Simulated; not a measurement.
# 64-atom supercell of chalcopyrite AgGaS2

Aim: the perfect cell at several levels of theory (PBEsol, HSE06 and r²SCAN), as the reference that defects and stacks are counted from.

Program: an electronic-structure code, PAW, plane waves. These are calculated values, not measurements.

**1. Starting point**

64 atoms (16 Ag, 16 Ga, 32 S); a = 11.304 Å, b = 11.304 Å, c = 10.496 Å, α = 90.00°, β = 90.00°, γ = 90.00°.

The runs, in order: (2) PBEsol single point at the single k point (¼, ¼, ¼), on 1 × data-centre GPU with 8 threads; (3) HSE06 single point at the single k point (¼, ¼, ¼), on 1 × data-centre GPU with 8 threads; (4) r²SCAN single point at the single k point (¼, ¼, ¼), on 1 × data-centre GPU with 8 threads.

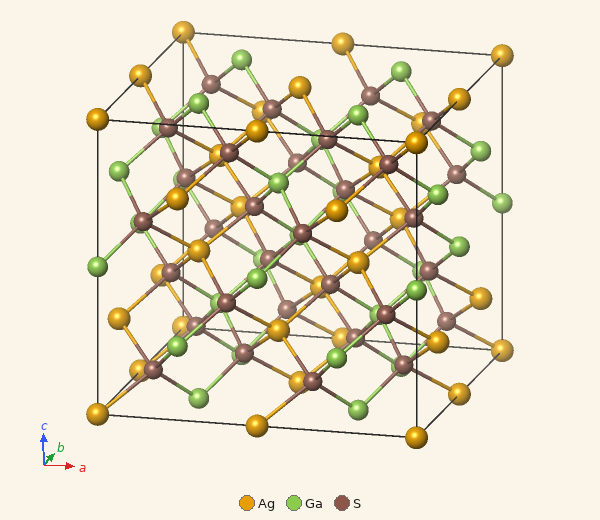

The starting cell, seen slightly off an axis (silver amber, gallium green, sulfur brown). Atoms on faces are repeated.

**2. PBEsol single point**

File in.yaml:

```yaml
crystal:
  lattice:
    - [11.304185, 0.000002, -0.000026]
    - [0.000002, 11.304185, -0.000026]
    - [-0.000023, -0.000023, 10.495578]
  atoms:
    - { symbol: Ag, position: [0.000000, 0.000000, 0.000000] }
    - { symbol: Ag, position: [0.000000, 0.500000, 0.000000] }
    - { symbol: Ag, position: [0.500000, 0.000000, 0.000000] }
    - { symbol: Ag, position: [0.500000, 0.500000, 0.000000] }
    - { symbol: Ag, position: [0.000000, 0.249998, 0.249999] }
    - { symbol: Ag, position: [0.000000, 0.749998, 0.249999] }
    - { symbol: Ag, position: [0.500000, 0.249998, 0.249999] }
    - { symbol: Ag, position: [0.500000, 0.749998, 0.249999] }
    - { symbol: Ag, position: [0.250000, 0.000000, 0.749998] }
    - { symbol: Ag, position: [0.250000, 0.500000, 0.749998] }
    - { symbol: Ag, position: [0.750000, 0.000000, 0.749998] }
    - { symbol: Ag, position: [0.750000, 0.500000, 0.749998] }
    - { symbol: Ag, position: [0.249998, 0.250000, 0.499998] }
    - { symbol: Ag, position: [0.249998, 0.750000, 0.499998] }
    - { symbol: Ag, position: [0.749998, 0.250000, 0.499998] }
    - { symbol: Ag, position: [0.749998, 0.750000, 0.499998] }
    - { symbol: Ga, position: [0.000000, 0.000000, 0.500001] }
    - { symbol: Ga, position: [0.000000, 0.500000, 0.500001] }
    - { symbol: Ga, position: [0.500000, 0.000000, 0.500001] }
    - { symbol: Ga, position: [0.500000, 0.500000, 0.500001] }
    - { symbol: Ga, position: [0.250000, 0.000000, 0.250001] }
    - { symbol: Ga, position: [0.250000, 0.500000, 0.250001] }
    - { symbol: Ga, position: [0.750000, 0.000000, 0.250001] }
    - { symbol: Ga, position: [0.750000, 0.500000, 0.250001] }
    - { symbol: Ga, position: [0.250000, 0.250000, 0.000000] }
    - { symbol: Ga, position: [0.250000, 0.750000, 0.000000] }
    - { symbol: Ga, position: [0.750000, 0.250000, 0.000000] }
    - { symbol: Ga, position: [0.750000, 0.750000, 0.000000] }
    - { symbol: Ga, position: [0.000000, 0.250000, 0.750001] }
    - { symbol: Ga, position: [0.000000, 0.750000, 0.750001] }
    - { symbol: Ga, position: [0.500000, 0.250000, 0.750001] }
    - { symbol: Ga, position: [0.500000, 0.750000, 0.750001] }
    - { symbol: S, position: [0.140868, 0.124999, 0.125000] }
    - { symbol: S, position: [0.140868, 0.624999, 0.125000] }
    - { symbol: S, position: [0.640868, 0.124999, 0.125000] }
    - { symbol: S, position: [0.640868, 0.624999, 0.125000] }
    - { symbol: S, position: [0.109134, 0.125000, 0.625001] }
    - { symbol: S, position: [0.109134, 0.625000, 0.625001] }
    - { symbol: S, position: [0.609134, 0.125000, 0.625001] }
    - { symbol: S, position: [0.609134, 0.625000, 0.625001] }
    - { symbol: S, position: [0.359134, 0.375000, 0.125001] }
    - { symbol: S, position: [0.359134, 0.875000, 0.125001] }
    - { symbol: S, position: [0.859134, 0.375000, 0.125001] }
    - { symbol: S, position: [0.859134, 0.875000, 0.125001] }
    - { symbol: S, position: [0.375000, 0.109134, 0.375001] }
    - { symbol: S, position: [0.375000, 0.609134, 0.375001] }
    - { symbol: S, position: [0.875000, 0.109134, 0.375001] }
    - { symbol: S, position: [0.875000, 0.609134, 0.375001] }
    - { symbol: S, position: [0.124999, 0.390868, 0.375000] }
    - { symbol: S, position: [0.124999, 0.890868, 0.375000] }
    - { symbol: S, position: [0.624999, 0.390868, 0.375000] }
    - { symbol: S, position: [0.624999, 0.890868, 0.375000] }
    - { symbol: S, position: [0.125000, 0.359134, 0.875001] }
    - { symbol: S, position: [0.125000, 0.859134, 0.875001] }
    - { symbol: S, position: [0.625000, 0.359134, 0.875001] }
    - { symbol: S, position: [0.625000, 0.859134, 0.875001] }
    - { symbol: S, position: [0.390868, 0.374999, 0.625000] }
    - { symbol: S, position: [0.390868, 0.874999, 0.625000] }
    - { symbol: S, position: [0.890868, 0.374999, 0.625000] }
    - { symbol: S, position: [0.890868, 0.874999, 0.625000] }
    - { symbol: S, position: [0.374999, 0.140868, 0.875000] }
    - { symbol: S, position: [0.374999, 0.640868, 0.875000] }
    - { symbol: S, position: [0.874999, 0.140868, 0.875000] }
    - { symbol: S, position: [0.874999, 0.640868, 0.875000] }
  symmetry: { detect: false }
kpoints:
  mp_grid: { grid: [1, 1, 1], shift: [0.25, 0.25, 0.25] }
hamiltonian:
  xc: pbesol
scf:
  occupations: { method: fermi_dirac, width: 0.01 }
output:
  forces: true
  eigenvalues: true
  stress: true
  populations: true
  eigenstates: { kpoints: [[0.25, 0.25, 0.25]], e_range: [-6.0, 6.0], localisation: true }
```

Standard output:

```text
Pseudopotentials: kind: paw
Functional definition: PBEsol
  exchange = pbesol_x
  correlation = pbesol_c
Crystal: 64 atoms, lattice volume = 1341.173 Å³
Basis set: ecut = 420 eV, 26175 PW (Γ), exchange–correlation on 160×160×144 points (8 copies of the dense FFT grid, shifted against one another)
Bands: 423, of which v1, the nominal top of the filled ones, is band 352 counted from 1 (351 counted from 0)
Symmetry: 1 space group operations
k-points: 1
Non-local potential: Ag, projectors of the file, l = 0: 3, l = 1: 2, l = 2: 2, l = 3: 1
Non-local potential: Ga, projectors of the file, l = 0: 2, l = 1: 2, l = 2: 3, l = 3: 1
Non-local potential: S, projectors of the file, l = 0: 2, l = 1: 2, l = 2: 2
PAW form: soft (Blöchl's): semilocal exchange-correlation on the pseudo side does not see the compensation charge
PAW frozen core: Ag, regenerated for the run's functional, and the local potential with it (the file was generated under x = pbe(κ = 0.804, μ = 0.2195149727645171), c = pbe(β = 0.06672455060314922))
PAW frozen core: Ga, regenerated for the run's functional, and the local potential with it (the file was generated under x = pbe(κ = 0.804, μ = 0.2195149727645171), c = pbe(β = 0.06672455060314922))
PAW frozen core: S, regenerated for the run's functional, and the local potential with it (the file was generated under x = pbe(κ = 0.804, μ = 0.2195149727645171), c = pbe(β = 0.06672455060314922))
PAW one-centre angular grid: Ag, 590 points (default); XC on 64 Gauss nodes
PAW one-centre angular grid: Ga, 590 points (default); XC on 64 Gauss nodes
PAW one-centre angular grid: S, 110 points (default); XC on 64 Gauss nodes
Initial density: superposition of atomic densities (neutral atoms: chi_scale 0, normalization atom), corrected by the library's trained network
Initial wavefunctions: pseudopotential atomic-orbital guess
Functional: x = pbesol(κ = 0.804, μ = 0.12345679012345678), c = pbesol(β = 0.046)
SCF iter   1: F=—  HF=-208597.119803 eV  |F-HF|=—  |Δ(HF+E_count)|=         —  Δρ=5.93e-3  dr2=5.57e-1  ethr=1.77e-3  ⟨swp⟩=6.0  Hψ=1615  notcnv=0
preconditioner: auto → Resta (q_TF=auto, 2.450 Å⁻¹)  ε∞=5.2  [insulator: Δε(μ)=1.835 eV  Ē_g=11.926 eV  σ=0.010 eV  W_gap=1.00  n_scr=324 (ndim 8)  ℏωp=24.3 eV  f_vac=0.043  D(μ)=0.00/eV (n_scr^D=0)  ε∞_Penn≈5.2]
SCF iter   2: F=—  HF=-208596.980566 eV  |F-HF|=—  |Δ(HF+E_count)|=   1.39e-1  Δρ=1.97e-3  dr2=7.05e-2  ethr=7.91e-5  ⟨swp⟩=2.0  Hψ=668  notcnv=0  defer=66
SCF iter   3: F=—  HF=-208596.971134 eV  |F-HF|=—  |Δ(HF+E_count)|=   9.43e-3  Δρ=7.59e-4  dr2=1.01e-2  ethr=1.00e-5  ⟨swp⟩=2.0  Hψ=567  notcnv=0  defer=66
SCF iter   4: F=—  HF=-208596.974655 eV  |F-HF|=—  |Δ(HF+E_count)|=   3.52e-3  Δρ=2.81e-4  dr2=1.29e-3  ethr=1.43e-6  ⟨swp⟩=2.0  Hψ=516  notcnv=0  defer=66
SCF iter   5: F=—  HF=-208596.965061 eV  |F-HF|=—  |Δ(HF+E_count)|=   9.59e-3  Δρ=1.20e-4  dr2=1.60e-4  ethr=1.83e-7  ⟨swp⟩=2.0  Hψ=645  notcnv=0  defer=66
SCF iter   6: F=—  HF=-208596.964845 eV  |F-HF|=—  |Δ(HF+E_count)|=   2.15e-4  Δρ=4.82e-5  dr2=2.36e-5  ethr=2.28e-8  ⟨swp⟩=2.0  Hψ=645  notcnv=0  defer=66
SCF iter   7: F=—  HF=-208596.970521 eV  |F-HF|=—  |Δ(HF+E_count)|=   5.68e-3  Δρ=9.43e-6  dr2=1.12e-6  ethr=3.35e-9  ⟨swp⟩=2.0  Hψ=565  notcnv=0  defer=66
SCF iter   8: F=-208596.970522 eV  HF=-208596.970522 eV  |F-HF|=5.02e-8  |Δ(HF+E_count)|=   1.33e-6  Δρ=2.09e-6  dr2=5.66e-8  ethr=1.42e-11  ⟨swp⟩=7.0  Hψ=2092  notcnv=0
SCF 1 converged in 8 iterations: F = -208596.970522 eV  dr2 = 5.66e-8
NSCF: frozen V_eff on 1 k-points
SCF converged after 8 iterations
Free energy (F): -208596.970522 eV
Harris-Foulkes:  -208596.970522 eV  (|F-HF|=5.02e-8)
Internal energy: -208596.970522 eV  (E = F + TS)
E sigma→0 (E₀):  -208596.970522 eV
Fermi energy:    8.374937 eV
--- Per-component energies (eV) ---
  E_band       = -7119.361764
  E_kinetic    = 13715.474884
  E_local      = -89868.097258  (includes V_loc(G=0)·N_el)
  E_nonlocal   = 9106.853874
  E_hartree    = 40394.707351
  E_xc         = -7089.883918
  E_vxc        = -7449.428918  (∫ρ·V_xc dr)
  E_paw        = -111298.443454  (= ΣΔE_a)
  E_vpaw       = -13413.571878  (= ΣTr[D̂ρ^β])
  E_aug_tail   = 0.002760  (compensation charges beyond the density's cutoff)
  E_ewald      = -63578.538608
  E_core_change = 20.953848  (= ΣΔE_core)
  E_smearing   = -0.000000  (= −TS)
  E_closure    = -0.000000  (closes the sum)
  Σ components = -208596.970522   (vs F -208596.970522, Δ=0.00e0)
--- Forces (eV/Å), atoms counted from 1 ---
  atom   1  Ag     0.03814932     0.03314502     0.03693160
  atom   2  Ag     0.03814971     0.03314501     0.03693172
  atom   3  Ag     0.03814954     0.03314517     0.03693170
  atom   4  Ag     0.03814918     0.03314475     0.03693164
  atom   5  Ag     0.03314614     0.03823336     0.03694794
  atom   6  Ag     0.03314626     0.03823391     0.03694815
  atom   7  Ag     0.03314605     0.03823369     0.03694816
  atom   8  Ag     0.03314604     0.03823355     0.03694800
  atom   9  Ag     0.03314962     0.03814964     0.03697738
  atom  10  Ag     0.03314962     0.03814911     0.03697730
  atom  11  Ag     0.03314975     0.03814923     0.03697718
  atom  12  Ag     0.03314977     0.03814926     0.03697736
  atom  13  Ag     0.03823359     0.03315013     0.03697801
  atom  14  Ag     0.03823389     0.03315034     0.03697798
  atom  15  Ag     0.03823401     0.03315011     0.03697808
  atom  16  Ag     0.03823360     0.03315035     0.03697785
  atom  17  Ga     0.02611145     0.03049125     0.01174458
  atom  18  Ga     0.02611125     0.03049203     0.01174519
  atom  19  Ga     0.02611097     0.03049173     0.01174527
  atom  20  Ga     0.02611125     0.03049106     0.01174454
  atom  21  Ga     0.03050637     0.02610626     0.01172858
  atom  22  Ga     0.03050588     0.02610680     0.01172861
  atom  23  Ga     0.03050626     0.02610668     0.01172850
  atom  24  Ga     0.03050624     0.02610652     0.01172896
  atom  25  Ga     0.02612054     0.03050989     0.01183644
  atom  26  Ga     0.02612044     0.03051062     0.01183727
  atom  27  Ga     0.02612041     0.03051083     0.01183738
  atom  28  Ga     0.02612051     0.03051011     0.01183671
  atom  29  Ga     0.03049620     0.02612506     0.01174057
  atom  30  Ga     0.03049659     0.02612446     0.01174110
  atom  31  Ga     0.03049602     0.02612470     0.01174099
  atom  32  Ga     0.03049601     0.02612501     0.01174060
  atom  33  S     -0.02317552    -0.03361098    -0.02044788
  atom  34  S     -0.02317524    -0.03361158    -0.02044735
  atom  35  S     -0.02317491    -0.03361271    -0.02044790
  atom  36  S     -0.02317467    -0.03361052    -0.02044757
  atom  37  S     -0.02711088    -0.04399119    -0.02827032
  atom  38  S     -0.02711043    -0.04399128    -0.02827026
  atom  39  S     -0.02711113    -0.04399059    -0.02827147
  atom  40  S     -0.02711212    -0.04399095    -0.02827058
  atom  41  S     -0.02709621    -0.04402964    -0.02827582
  atom  42  S     -0.02709517    -0.04402947    -0.02827634
  atom  43  S     -0.02709514    -0.04403021    -0.02827597
  atom  44  S     -0.02709546    -0.04402964    -0.02827558
  atom  45  S     -0.04401513    -0.02709312    -0.02824126
  atom  46  S     -0.04401510    -0.02709324    -0.02824159
  atom  47  S     -0.04401537    -0.02709293    -0.02824179
  atom  48  S     -0.04401455    -0.02709299    -0.02824265
  atom  49  S     -0.03367626    -0.02321181    -0.02046275
  atom  50  S     -0.03367751    -0.02321167    -0.02046237
  atom  51  S     -0.03367663    -0.02321138    -0.02046182
  atom  52  S     -0.03367649    -0.02321078    -0.02046325
  atom  53  S     -0.04400462    -0.02705641    -0.02830625
  atom  54  S     -0.04400483    -0.02705593    -0.02830622
  atom  55  S     -0.04400490    -0.02705704    -0.02830583
  atom  56  S     -0.04400566    -0.02705647    -0.02830503
  atom  57  S     -0.02324517    -0.03366263    -0.02045156
  atom  58  S     -0.02324487    -0.03366332    -0.02045128
  atom  59  S     -0.02324438    -0.03366446    -0.02045198
  atom  60  S     -0.02324374    -0.03366260    -0.02045200
  atom  61  S     -0.03360054    -0.02326562    -0.02043802
  atom  62  S     -0.03360051    -0.02326493    -0.02043905
  atom  63  S     -0.03359928    -0.02326495    -0.02043763
  atom  64  S     -0.03359999    -0.02326454    -0.02043738
  max |Σ_I F_I| component: 4.00e-5 eV/Å
--- Stress (GPa, compression-positive) ---
        0.003735      -0.244277      -0.207199
       -0.244277       0.003715      -0.207199
       -0.207199      -0.207199       0.003147
  P = ⅓ Tr σ = 0.0035 GPa (0.035 kbar)
--- Band table (eV) ---
[... 1 line left out ...]
--- Löwdin populations: 64 sites ---
  site symbol       q [e]
     0     Ag     18.4100
     1     Ag     18.4100
     2     Ag     18.4100
     3     Ag     18.4100
     4     Ag     18.4100
     5     Ag     18.4100
     6     Ag     18.4100
     7     Ag     18.4100
     8     Ag     18.4100
     9     Ag     18.4100
    10     Ag     18.4100
    11     Ag     18.4100
    12     Ag     18.4100
    13     Ag     18.4100
    14     Ag     18.4100
    15     Ag     18.4100
    16     Ga     12.7559
    17     Ga     12.7559
    18     Ga     12.7559
    19     Ga     12.7559
    20     Ga     12.7559
    21     Ga     12.7559
    22     Ga     12.7559
    23     Ga     12.7559
    24     Ga     12.7559
    25     Ga     12.7559
    26     Ga     12.7559
    27     Ga     12.7559
    28     Ga     12.7559
    29     Ga     12.7559
    30     Ga     12.7559
    31     Ga     12.7559
    32      S      6.2973
    33      S      6.2973
    34      S      6.2973
    35      S      6.2973
    36      S      6.3014
    37      S      6.3014
    38      S      6.3014
    39      S      6.3014
    40      S      6.3014
    41      S      6.3014
    42      S      6.3014
    43      S      6.3014
    44      S      6.3014
    45      S      6.3014
    46      S      6.3014
    47      S      6.3014
    48      S      6.2973
    49      S      6.2973
    50      S      6.2973
    51      S      6.2973
    52      S      6.3014
    53      S      6.3014
    54      S      6.3014
    55      S      6.3014
    56      S      6.2973
    57      S      6.2973
    58      S      6.2973
    59      S      6.2973
    60      S      6.2973
    61      S      6.2973
    62      S      6.2973
    63      S      6.2973
  spilling = 0.005350 (of n_electrons = 704.000000)
```

It took 8.6 s on 1 × data-centre GPU with 8 threads, shared host; peak host memory 3 GiB.

At the single k point (¼, ¼, ¼) the filled levels end at 7.436 eV and the empty ones begin at 9.314 eV, a spacing of 1.88 eV.

Frontier states and how far they spread:

| level (eV) | spin | filling | atoms sharing it | main element | its share | largest atom |
| --- | --- | --- | --- | --- | --- | --- |
| -0.34 | both | 2.00 | 51.6 | S | 0.57 | – |
| -0.25 | both | 2.00 | 54.3 | S | 0.59 | – |
| -0.20 | both | 2.00 | 43.5 | S | 0.56 | – |
| -0.20 | both | 2.00 | 43.5 | S | 0.56 | – |
| -0.16 | both | 2.00 | 45.8 | S | 0.58 | – |
| -0.16 | both | 2.00 | 45.8 | S | 0.58 | – |
| 0.00 | both | 2.00 | 53.1 | S | 0.60 | – |
| 1.88 | both | 0.00 | 63.4 | S | 0.51 | – |

**3. HSE06 single point**

Changes to in.yaml since step 2:

```diff
@@ -74,3 +74,3 @@
 hamiltonian:
-  xc: pbesol
+  xc: hse06
 scf:
@@ -80,3 +80,2 @@
   eigenvalues: true
-  stress: true
   populations: true
```

The log of this run was not kept. Its report gave:

| item | value |
| --- | --- |
| plane waves | 26175 |
| k points | 1 |
| bands | 423 |
| electrons | 704 |
| SCF iterations | 18 |
| outer exchange loops | 2 |
| free energy (eV) | -210957.0744 |
| E at zero smearing (eV) | -210957.0744 |
| Fermi energy (eV) | 8.374 |
| largest force (eV/Å) | 0.409 on atom 42 |

Wall time 48 s (1 × data-centre GPU with 8 threads, shared host); peak host memory 4.6 GiB.

Top filled level 6.822 eV, lowest empty level 9.926 eV: 3.10 eV apart at the single k point (¼, ¼, ¼).

Frontier states and how far they spread:

| level (eV) | spin | filling | atoms sharing it | main element | its share | largest atom |
| --- | --- | --- | --- | --- | --- | --- |
| -0.38 | both | 2.00 | 52.8 | S | 0.61 | – |
| -0.25 | both | 2.00 | 54.7 | S | 0.63 | – |
| -0.22 | both | 2.00 | 52.4 | S | 0.60 | – |
| -0.22 | both | 2.00 | 52.4 | S | 0.60 | – |
| -0.19 | both | 2.00 | 49.4 | S | 0.62 | – |
| -0.19 | both | 2.00 | 49.4 | S | 0.62 | – |
| 0.00 | both | 2.00 | 53.3 | S | 0.63 | – |
| 3.10 | both | 0.00 | 63.0 | S | 0.49 | – |

**4. r²SCAN on the same atoms**

Changes to in.yaml since step 3:

```diff
@@ -74,3 +74,3 @@
 hamiltonian:
-  xc: hse06
+  xc: r2scan
 scf:
```

Only the run's report was kept, not its log:

| item | value |
| --- | --- |
| plane waves | 33959 |
| k points | 1 |
| bands | 423 |
| electrons | 704 |
| SCF iterations | 8 |
| free energy (eV) | -211333.6437 |
| E at zero smearing (eV) | -211333.6437 |
| Fermi energy (eV) | 8.510 |
| largest force (eV/Å) | 0.369 on atom 37 |

Run time: 12 s. Hardware: 1 × data-centre GPU with 8 threads, shared host; peak host memory 4.8 GiB.

Top filled level 7.317 eV, lowest empty level 9.704 eV: 2.39 eV apart at the single k point (¼, ¼, ¼).

Frontier states and how far they spread:

| level (eV) | spin | filling | atoms sharing it | main element | its share | largest atom |
| --- | --- | --- | --- | --- | --- | --- |
| -0.35 | both | 2.00 | 51.3 | S | 0.56 | – |
| -0.25 | both | 2.00 | 54.0 | S | 0.58 | – |
| -0.19 | both | 2.00 | 49.1 | S | 0.55 | – |
| -0.19 | both | 2.00 | 49.1 | S | 0.55 | – |
| -0.16 | both | 2.00 | 48.1 | S | 0.57 | – |
| -0.16 | both | 2.00 | 48.1 | S | 0.57 | – |
| 0.00 | both | 2.00 | 52.7 | S | 0.59 | – |
| 2.39 | both | 0.00 | 63.0 | S | 0.49 | – |

**5. What came out**

| level | time | top filled to lowest empty (eV) | energy (eV/atom) | pressure (GPa) |
| --- | --- | --- | --- | --- |
| PBEsol | 8.6 s (GPU) | 1.88 | -3259.3277 | 0.00 |
| HSE06 | 48 s (GPU) | 3.10 | -3296.2043 | - |
| r²SCAN | 12 s (GPU) | 2.39 | -3302.0882 | - |

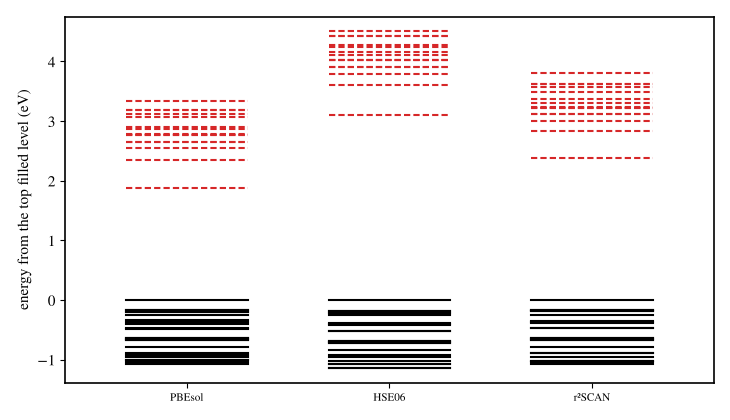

Levels near the gap by PBEsol, HSE06, r²SCAN: filled black, empty red and dashed.

At the same k points, PBEsol gives a spacing 1.23 eV smaller and r²SCAN gives a spacing 0.72 eV smaller than the 3.10 eV of HSE06. The price of HSE06 is about 5.6 times the time of PBEsol here. With one k point the spacing samples only the states that fold onto it, so it can exceed the gap over the zone.
